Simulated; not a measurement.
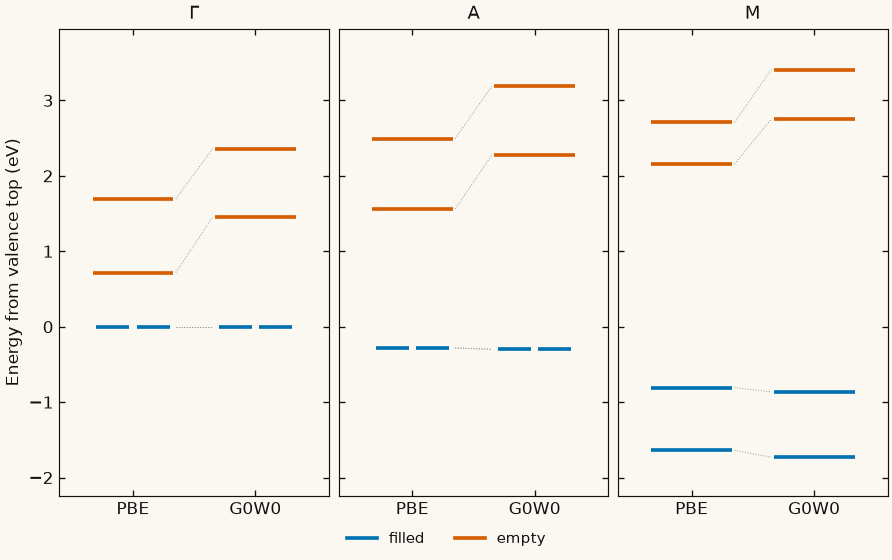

Levels at Γ, A and M in PBE and in G0W0, each set counted from its own valence top.

System: ZnCdTe₂ (ordered alloy on wurtzite lattice), space group P3m1 (No. 156), 4 atoms in the cell, relaxed with r2SCAN; a = 4.461 Å, c = 7.392 Å (hexagonal axes). Starting point: PBE, built-in PAW set, no spin polarisation, no spin-orbit coupling, 6×6×2 k mesh, 420 eV cutoff, fixed occupations. Many-body step: G0W0 with empty bands 380, screening cutoff 120 eV and frequency treatment contour deformation.

By how much does the gap open?

Answer. Over the k points that were corrected, the smallest gap goes from 0.72 eV in PBE (direct at Γ) to 1.45 eV in G0W0 (direct at Γ), a change of +0.73 eV (+102 %).

Is the correction a rigid shift of the empty levels?

Answer. Counted from the valence top, the lowest empty level moves by +0.73 eV at Γ, +0.72 eV at A and +0.59 eV at M; over the 10 points that were corrected the shifts run from +0.42 to +0.73 eV: a spread of 0.31 eV on a mean of 0.65 eV, so one scissor shift doesn't describe this level. Only two empty levels a point were corrected, so a higher one could drop under them. The top filled level also moves against the valence top, by −0.10 eV at K.

What are the quasiparticle weights at the band edges?

Answer. The quasiparticle weight (renormalisation factor) lies between 0.72 and 0.77 for the top filled and first empty levels.

| k point | PBE direct gap (eV) | G0W0 direct gap (eV) |
| --- | --- | --- |
| Γ | 0.72 | 1.45 |
| A | 1.84 | 2.58 |
| M | 2.97 | 3.61 |

The k mesh is coarse (spacing up to 0.42 Å⁻¹), so the values aren't converged. The filled d shell of Cd and Zn makes such GW gaps lie low. The GW screening of so narrow a gap isn't settled on this k mesh. Spin-orbit coupling is left out, which matters for Te. The cell was built by a generator and needn't be a form met in nature. Bands, cutoffs and mesh are finite, so these values aren't at the basis limit.

Cost: the run behind this (4 atoms in its input) took 20 min of wall time on 2 threads of Arm Neoverse V1. Launch command: `dft run input.yaml --threads 2 --pin off --max-ram 2211MiB --backend cpu --events-out ev --progress --plain --runs-dir out`. The host was shared, and the program was a development build.
